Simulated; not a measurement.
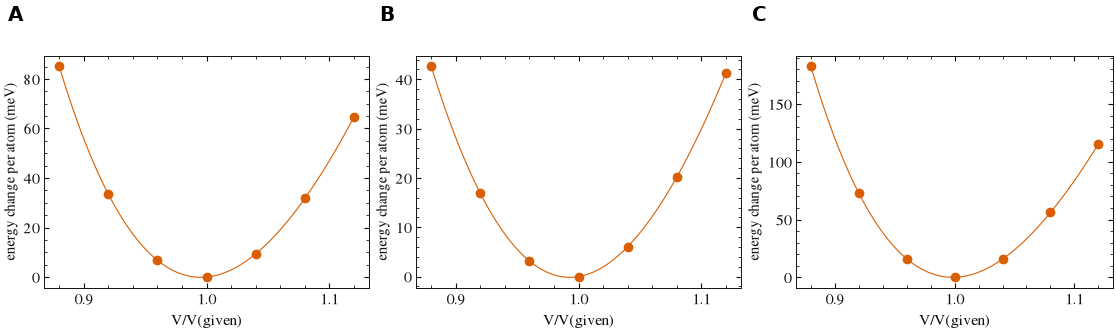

Each panel shows the energy change per atom against V/V(given) for one of these solids: La, P6_3/mmc (No. 194), 32.8 Å³/atom; Pd, P6_3/mmc (No. 194), 14.2 Å³/atom; Se, Fm-3m (No. 225), 19.0 Å³/atom.

Calculation: plane-wave DFT, scalar-relativistic PAW made under PBE with cores redone for the functional, no dispersion; the given relaxed cell is scaled uniformly, energy at zero smearing counts from the unscaled cell, pressure at the given Fermi-Dirac smearing is positive in compression. Level: LDA, no spin polarisation.

**Which panel belongs to which solid?**

A is Se (energy change per atom from 0.00 meV to 85.15 meV, V0 18.89 Å³/atom, B0 86.5 GPa); B is La (energy change per atom from 0.00 meV to 42.66 meV, V0 32.58 Å³/atom, B0 28.6 GPa); C is Pd (energy change per atom from 0 meV to 183 meV, V0 14.21 Å³/atom, B0 224 GPa).

Time and hardware: 21 timed runs behind this needed 0.57 to 1.8 s of wall time each (median 1.1 s), on 2 threads of Arm Neoverse V2 or Intel Xeon 6975P-C (Granite Rapids). The hosts were shared with other jobs. The program was a development build.
